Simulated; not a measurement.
## SiC (F-43m):V_C, thermodynamic levels from a 54-atom cell

Aim: at which Fermi levels does V_C in SiC (F-43m) change its charge? The model is a cell of 54 host atoms with 1 C taken out.

Calculated with an electronic-structure code; place-levels on r2SCAN runs: charge-transition levels and formation energies with image-charge correction and potential alignment at the atomic sites; PAW set soft_1.

### Step 1. The starting structure

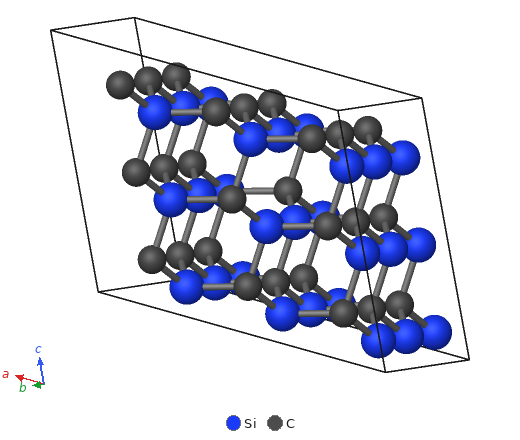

The cell as given, from a free direction (silicon blue, carbon dark grey).

The cell holds 53 atoms: 27 Si and 26 C. Cell: a = 8.964 Å, b = 8.964 Å, c = 8.964 Å, α = 60.0°, β = 60.0°, γ = 60.0°. It derives from SiC (space group F-43m). Nearest the centre at fractional (0.417, 0.417, 0.417): Si44 at 1.83 Å, Si32 at 1.83 Å, Si28 at 1.83 Å, Si27 at 1.83 Å, C26 at 2.99 Å, C24 at 2.99 Å, C22 at 2.99 Å, C31 at 2.99 Å.

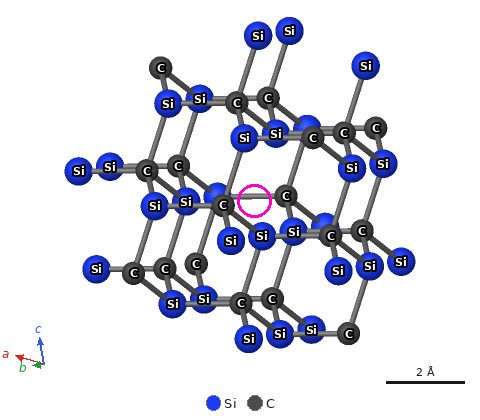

The atoms within 5 Å of the centre. A ring marks the centre wherever it is empty.

Known beforehand: the electronic dielectric constant, 7.06, and the static one, 10.43, computed on the host (DFPT, PBEsol, on the r2SCAN cell), and a cell off the functional's own equilibrium shifts the ionic part.

The relaxed host is scaled by −3.0 % along all axes; the dielectric constants are those of the unstrained host.

The cell's shortest repeat is 9.0 Å.

### Step 2. The runs of each charge state

Levels follow from differences of total energies between charge states, each relaxed by itself.

Random displacements of about 0.05 Å break the site symmetry at the start, so that the relaxation can reach a distorted minimum if there is one. Forces are taken on a 2×2×2 shifted mesh. The cell holds 2 electrons more than the neutral one, with a uniform background that keeps it neutral on the whole.

The sampling was tested on the host first: at the k-points planned (1x1x1 shifted 0.25 0.25 0.25) its energy lies 0.123 eV an atom from the dense-mesh value, so the final energies take a denser sampling.

One state's input; the others differ in charge, spin, start and seed, and in occupations where the table says so.

qm2.relax/input.yaml

```yaml
crystal:
  lattice:
    - [0.0, 6.33884207, 6.33884207]
    - [6.33884207, 0.0, 6.33884207]
    - [6.33884207, 6.33884207, 0.0]
  atoms:
    - { symbol: Si, position: [0.0, 0.0, 0.0] }
    - { symbol: C, position: [0.08333333, 0.08333333, 0.08333333] }
[... 7 atom lines left out ...]
    - { symbol: C, position: [0.08333333, 0.41666667, 0.41666667] }
[... 1 atom line left out ...]
    - { symbol: C, position: [0.08333333, 0.41666667, 0.75] }
[... 3 atom lines left out ...]
    - { symbol: C, position: [0.08333333, 0.75, 0.41666667] }
[... 5 atom lines left out ...]
    - { symbol: C, position: [0.41666667, 0.08333333, 0.41666667] }
[... 1 atom line left out ...]
    - { symbol: C, position: [0.41666667, 0.08333333, 0.75] }
[... 1 atom line left out ...]
    - { symbol: C, position: [0.41666667, 0.41666667, 0.08333333] }
    - { symbol: Si, position: [0.33333333, 0.33333333, 0.33333333] }
    - { symbol: Si, position: [0.33333333, 0.33333333, 0.66666667] }
    - { symbol: C, position: [0.41666667, 0.41666667, 0.75] }
[... 1 atom line left out ...]
    - { symbol: C, position: [0.41666667, 0.75, 0.08333333] }
    - { symbol: Si, position: [0.33333333, 0.66666667, 0.33333333] }
    - { symbol: C, position: [0.41666667, 0.75, 0.41666667] }
    - { symbol: Si, position: [0.33333333, 0.66666667, 0.66666667] }
[... 3 atom lines left out ...]
    - { symbol: Si, position: [0.66666667, 0.0, 0.33333333] }
    - { symbol: C, position: [0.75, 0.08333333, 0.41666667] }
[... 2 atom lines left out ...]
    - { symbol: Si, position: [0.66666667, 0.33333333, 0.0] }
    - { symbol: C, position: [0.75, 0.41666667, 0.08333333] }
    - { symbol: Si, position: [0.66666667, 0.33333333, 0.33333333] }
    - { symbol: C, position: [0.75, 0.41666667, 0.41666667] }
[... 2 atom lines left out ...]
    - { symbol: Si, position: [0.66666667, 0.66666667, 0.0] }
[... 4 atom lines left out ...]
    - { symbol: C, position: [0.75, 0.75, 0.75] }
  host:
    repeats: [3, 3, 3]
    atoms:
      - { symbol: Si, position: [0.0, 0.0, 0.0] }
      - { symbol: C, position: [0.25, 0.25, 0.25] }
total_charge: -2
basis:
  ecutwfc: 500
  xc_grid: 2
hamiltonian:
  xc: r2scan
  pseudopotentials: { kind: paw, paw: { folder: soft_1 } }
kpoints:
  mp_grid: { grid: [2, 2, 2], shift: [0.5, 0.5, 0.5] }
scf:
  occupations: { method: fixed }
  max_iter: 60
output:
  forces: true
  charged_corrections:
    epsilon: 7.06
    static_epsilon: 10.43
    defect_position: [0.416667, 0.416667, 0.416667]
relax:
  f_tol: 0.02
  max_steps: 80
  random_displacement: { amplitude: 0.05, seed: 107 }
checkpoint:
  write: "../qm2.relax.run"
  compress: false
  write_wavefunctions: true
  write_every: 100000
```

The run is started by

```
$ dft run input.yaml --threads 4 --pin off --max-ram 7536MiB --backend cpu --events-out ev --progress --plain --runs-dir out
```

The run of this state that the levels use, under r2SCAN:

qm2.point/input.yaml

```yaml
crystal:
  checkpoint: "../qm2.relax.run"
  host: checkpoint
total_charge: -2
basis:
  ecutwfc: 500
  xc_grid: 2
hamiltonian:
  xc: r2scan
  pseudopotentials: { kind: paw, paw: { folder: soft_1 } }
kpoints:
  mp_grid: { grid: [2, 2, 2], shift: [0.5, 0.5, 0.5] }
scf:
  occupations: { method: fixed }
  max_iter: 60
output:
  forces: true
  eigenvalues: true
  charged_corrections:
    epsilon: 7.06
    static_epsilon: 10.43
    defect_position: [0.416667, 0.416667, 0.416667]
  eigenstates: { localisation: true }
  populations: true
checkpoint:
  read: "../qm2.relax.run"
  write: "../qm2.point.run"
  compress: false
  write_wavefunctions: false
  write_every: 100000
```

Relaxations under r2SCAN at a 2×2×2 shifted mesh; times on 4 threads of Intel Xeon 6975P-C (Granite Rapids), shared host:

```
charge  moment (μB)  occupations    outcome  steps  largest displacement against the far atoms (Å)     time
    −2            0        fixed  converged     26                                            0.54  2.9 min
    −1            1        fixed  converged      8                                            0.15  3.3 min
     0            0        fixed  converged     14                                            0.21     98 s
    +1            1        fixed  converged     19                                            0.06  6.1 min
    +2            0        fixed  converged      5                                            0.07     44 s
    −2            2        fixed  converged     11                                            0.24  3.5 min
     0            2        fixed  converged     12                                            0.10    4 min
```

Single points under r2SCAN at a 2×2×2 shifted mesh; times on 4 threads of Intel Xeon 6975P-C (Granite Rapids), shared host:

| charge | moment (μB) | occupations | outcome | time |
| --- | --- | --- | --- | --- |
| −2 | 0 | fixed | converged | 7.7 s |
| −1 | 1 | fixed | converged | 21 s |
| 0 | 0 | fixed | converged | 9.1 s |
| +1 | 1 | fixed | converged | 21 s |
| +2 | 0 | fixed | converged | 7.2 s |
| −2 | 2 | fixed | converged | 21 s |
| 0 | 2 | fixed | converged | 22 s |

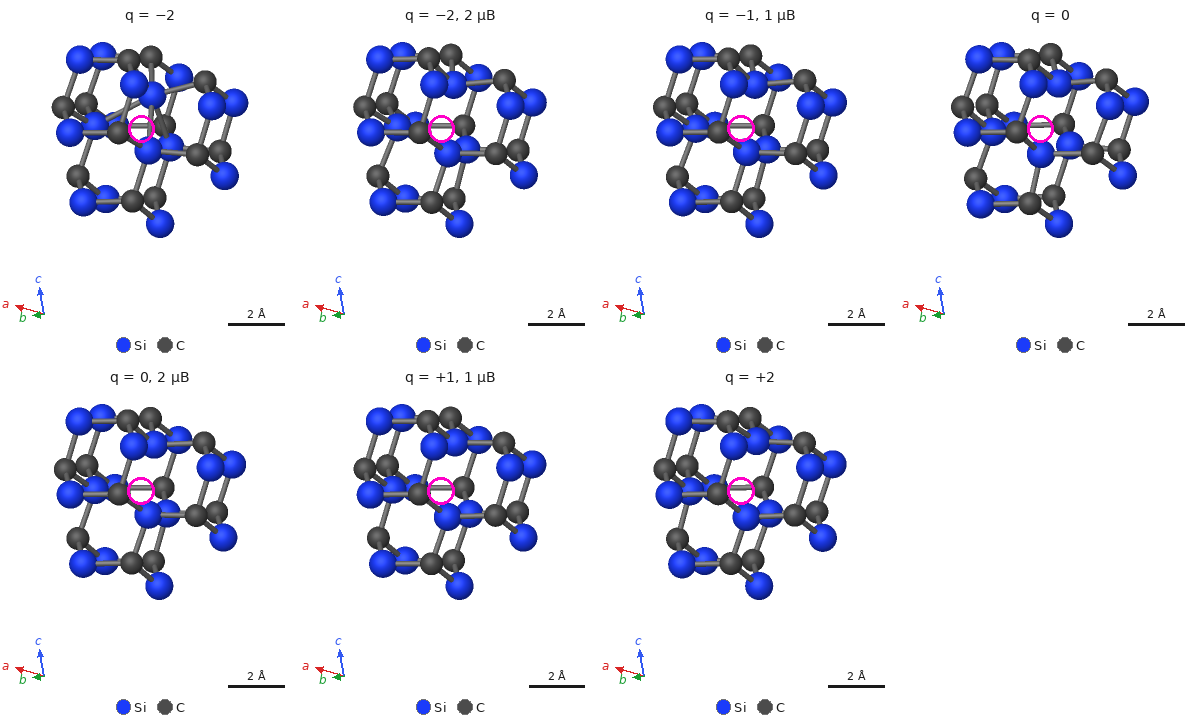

The structures near the centre after relaxation with r2SCAN, by charge. A ring marks the centre wherever it is empty.

Distances (Å) from the ideal centre to the nearest atoms after relaxation with r2SCAN:

```
charge  moment (μB)       1.       2.       3.       4.      5.      6.
    −2            0  Si 1.29  Si 1.75  Si 1.75  Si 1.75  C 2.92  C 2.92
    −2            2  Si 1.61  Si 1.64  Si 1.66  Si 1.66  C 2.93  C 2.95
    −1            1  Si 1.68  Si 1.70  Si 1.71  Si 1.71  C 2.97  C 2.97
     0            0  Si 1.75  Si 1.75  Si 1.75  Si 1.77  C 2.88  C 2.88
     0            2  Si 1.76  Si 1.76  Si 1.77  Si 1.77  C 2.95  C 2.96
    +1            1  Si 1.82  Si 1.83  Si 1.84  Si 1.84  C 2.94  C 2.94
    +2            0  Si 1.90  Si 1.90  Si 1.91  Si 1.91  C 2.97  C 2.97
```

### Step 3. Placing the levels, r2SCAN

A charged cell interacts with its images and the background, and its potential has another zero than the host's. place-levels removes the first by a point-charge model, screened by the static dielectric constant since the ions have relaxed around the charge, and the second by comparing potentials at atoms far from the defect.

The host is a run of the defect-free crystal in the same cutoffs, grids and k-points, so that basis and sampling errors cancel in part in the differences. The host is run in a cell of 2 atoms on a matching mesh. Its band edges are searched through the zone by a band path, so the gap is smaller than, or equal to, that on the mesh. Chemical potentials are energies per atom of C (diamond), run with the same functional and cutoff. Carbon is taken as diamond, which semilocal functionals can put about 0.1 eV an atom over graphite.

levels.point.yaml

```yaml
host:
  run: host.point.run
states: [qm2.point.run, qm1_M1.point.run, q0.point.run, qp1_M1.point.run, qp2.point.run, qm2_M2.point.run, q0_M2.point.run]
geometry_from:
  qm2.point.run: qm2.relax.run
  qm1_M1.point.run: qm1_M1.relax.run
  q0.point.run: q0.relax.run
  qp1_M1.point.run: qp1_M1.relax.run
  qp2.point.run: qp2.relax.run
  qm2_M2.point.run: qm2_M2.relax.run
  q0_M2.point.run: q0_M2.relax.run
  host.point.run: host.relax.run
chemical_potentials:
  C:
    energy: -251.553391
    dataset: "<sha256 of the dataset>"
epsilon: 7.06
static_epsilon: 10.43
vertical:
  - { from: qm2.point.run, to: qm2.point_neutral.run }
  - { from: qm1_M1.point.run, to: qm1_M1.point_neutral.run }
  - { from: qp1_M1.point.run, to: qp1_M1.point_neutral.run }
  - { from: qp2.point.run, to: qp2.point_neutral.run }
  - { from: qm2_M2.point.run, to: qm2_M2.point_neutral.run }
```

The run is started by

```
$ dft place-levels levels.point.yaml -- --threads 4 --pin off --max-ram 7536MiB
```

Numbers of over 12 decimals in the logs are rounded to 6 here.

Log:

```text
[... repeated set-up lines and file paths are left out, and long positions are rounded to six places ...]
(+2/+1) 1.123 eV above the valence edge, 0.520 eV under the conduction edge
(+1/0) 1.560 eV above the valence edge, 0.083 eV under the conduction edge
(0/-1) 2.003 eV above the valence edge (+2.381 eV without the band-filling correction), in the conduction band; not on the lower envelope
(-1/-2) 1.910 eV above the valence edge (+2.671 eV without the band-filling correction), in the conduction band; not on the lower envelope
(0/-2) 1.957 eV above the valence edge (+2.526 eV without the band-filling correction), in the conduction band: charges between them are lowest nowhere
formation energy of charge +2: +2.078 eV with the Fermi level at the valence edge
formation energy of charge +1: +3.200 eV with the Fermi level at the valence edge
formation energy of charge 0: +4.761 eV with the Fermi level at the valence edge
formation energy of charge -1: +6.764 eV with the Fermi level at the valence edge
formation energy of charge -2: +8.675 eV with the Fermi level at the valence edge
vertical -2 to 0: no energy, since no alignment is typed
  the change from vertical[0].from (qm2.point.run) to vertical[0].to (qm2.point_neutral.run): by its potential at epsilon 7.06 it stands at 0.395 0.396 0.459, with an rms radius of about 2.1 Å (1.3 1.3 1.0 Å across the planes of the cell's vectors); [...]
vertical -1 to 0: no energy, since no alignment is typed
  the change from vertical[1].from (qm1_M1.point.run) to vertical[1].to (qm1_M1.point_neutral.run): by its potential at epsilon 7.06 it stands at 0.408 0.409 0.410, with an rms radius of about 2.0 Å (1.2 1.2 1.0 Å across the planes of the cell's vectors); [...]
vertical +1 to 0: no energy, since no alignment is typed
  the change from vertical[2].from (qp1_M1.point.run) to vertical[2].to (qp1_M1.point_neutral.run): by its potential at epsilon 7.06 it stands at 0.403 0.405 0.403, with an rms radius of about 2.2 Å (1.3 1.2 1.3 Å across the planes of the cell's vectors); [...]
vertical +2 to 0: no energy, since no alignment is typed
  the change from vertical[3].from (qp2.point.run) to vertical[3].to (qp2.point_neutral.run): by its potential at epsilon 7.06 it stands at 0.400 0.400 0.400, with an rms radius of about 2.5 Å (1.4 1.4 1.4 Å across the planes of the cell's vectors); [...]
vertical -2 to 0: no energy, since no alignment is typed
  the change from vertical[4].from (qm2_M2.point.run) to vertical[4].to (qm2_M2.point_neutral.run): by its potential at epsilon 7.06 it stands at 0.409 0.410 0.410, with an rms radius of about 2.1 Å (1.2 1.3 1.2 Å across the planes of the cell's vectors); [...]
  edges by r2scan, gap 1.643 eV; the host is sampled to repeats of 17.93 Å
  the defect's cells are sampled to repeats of 17.93 Å, like sampling
  charge +2: -23829.9102 eV with its correction of +0.459 eV, at epsilon 10.43, aligned at sites: -0.2699 eV, mean over 19 atomic sites at or beyond 4.48 Å from the defect at [0.4167, 0.4167, 0.4167], with +0.000000 for the charge's moments and without [...]
  charge +1: -23818.2244 eV with its correction of +0.027 eV, at epsilon 10.43, aligned at sites: -0.2223 eV, mean over 19 atomic sites at or beyond 4.48 Å from the defect at [0.4167, 0.4167, 0.4167], with +0.000000 for the charge's moments and without [...]
  charge 0: +0.000 eV for its dipole among its images, +0.000 omitted
  charge -1: -23793.1569 eV with its correction of +0.384 eV, at epsilon 10.43, aligned at sites: -0.1340 eV, mean over 19 atomic sites at or beyond 4.48 Å from the defect at [0.4167, 0.4167, 0.4167], with +0.000000 for the charge's moments and without [...]
  charge -2: -23779.9223 eV with its correction of +1.224 eV, at epsilon 10.43, aligned at sites: -0.1128 eV, mean over 19 atomic sites at or beyond 4.48 Å from the defect at [0.4167, 0.4167, 0.4167], with +0.000000 for the charge's moments and without [...]
  charge 0: states[6] (q0_M2.point.run) stands 0.167 eV higher, with a moment of 2.00 μB against 0.00
  charge -2: states[5] (qm2_M2.point.run) stands 0.107 eV higher, with a moment of 2.00 μB against 0.00
  of states[4] (qp2.point.run): it parts from the run at its places by a charge that spreads by about 1.4 Å along one vector (1.3 Å or more is wide), by its potential at epsilon 7.06, taken for that of held ions (one typed too small widens it), where the cell [...]
  of states[3] (qp1_M1.point.run): it parts from the run at its places by a charge that spreads by about 1.3 Å along one vector (1.3 Å or more is wide), by its potential at epsilon 7.06, taken for that of held ions (one typed too small widens it), where the [...]
  of states[2] (q0.point.run): its alignment with the host at atomic sites is doubtful: the mean over the far sites moves by -0.0712 eV from their farther parts to their nearer, more than 0.05 eV. [...]
  of states[1] (qm1_M1.point.run): a band-filling correction moves a carrier to the host's band edge, which changes its energy by -0.378 eV; stability_check_not_made
  of states[0] (qm2.point.run): it parts from the run at its places by a charge that spreads by about 1.3 Å along one vector (1.3 Å or more is wide), by its potential at epsilon 7.06, taken for that of held ions (one typed too small widens it), where the cell [...]
  of states[6] (q0_M2.point.run): its alignment with the host at atomic sites is doubtful: the mean over the far sites moves by -0.0697 eV from their farther parts to their nearer, more than 0.05 eV. [...]
  of states[5] (qm2_M2.point.run): it parts from the run at its places by a charge that spreads by about 1.3 Å along one vector (1.3 Å or more is wide), by its potential at epsilon 7.06, taken for that of held ions (one typed too small widens it), where the [...]
  of vertical[0].from (qm2.point.run): it parts from the run at its places by a charge that spreads by about 1.3 Å along one vector (1.3 Å or more is wide), by its potential at epsilon 7.06, taken for that of held ions (one typed too small widens it), where [...]
  of vertical[1].from (qm1_M1.point.run): stability_check_not_made
  of vertical[2].from (qp1_M1.point.run): stability_check_not_made; [...]
  of vertical[2].to (qp1_M1.point_neutral.run): band_overlap_at_count
  of vertical[3].from (qp2.point.run): it parts from the run at its places by a charge that spreads by about 1.4 Å along one vector (1.3 Å or more is wide), by its potential at epsilon 7.06, taken for that of held ions (one typed too small widens it), where [...]
  of vertical[3].to (qp2.point_neutral.run): band_overlap_at_count
  of vertical[4].from (qm2_M2.point.run): stability_check_not_made; [...]
```

Wall time 0.52 s (4 threads of Intel Xeon 6975P-C (Granite Rapids), shared host).

(Part 1 of 2 ends here.)

[Logs are printed without paths, hosts, clocks, repeated set-up lines and the standing remarks that a program may print on its own settings, such as how far it seeks lower states.]

[Hosts, paths, dates, database ids (printed as entryN), source tags and the programs' standing remarks are cut or masked in the printed files.]

[Where a table of states has a column of steps, it counts the stored structures, which are thinned; the runs took as many ionic steps or more.]

[A defect's name tells the site on which it was built; relaxed atoms can leave that site.]

[For some hosts the program warned that the k-mesh of the response run may be too coarse for force constants and the static dielectric constant; such warnings are not shown here.]
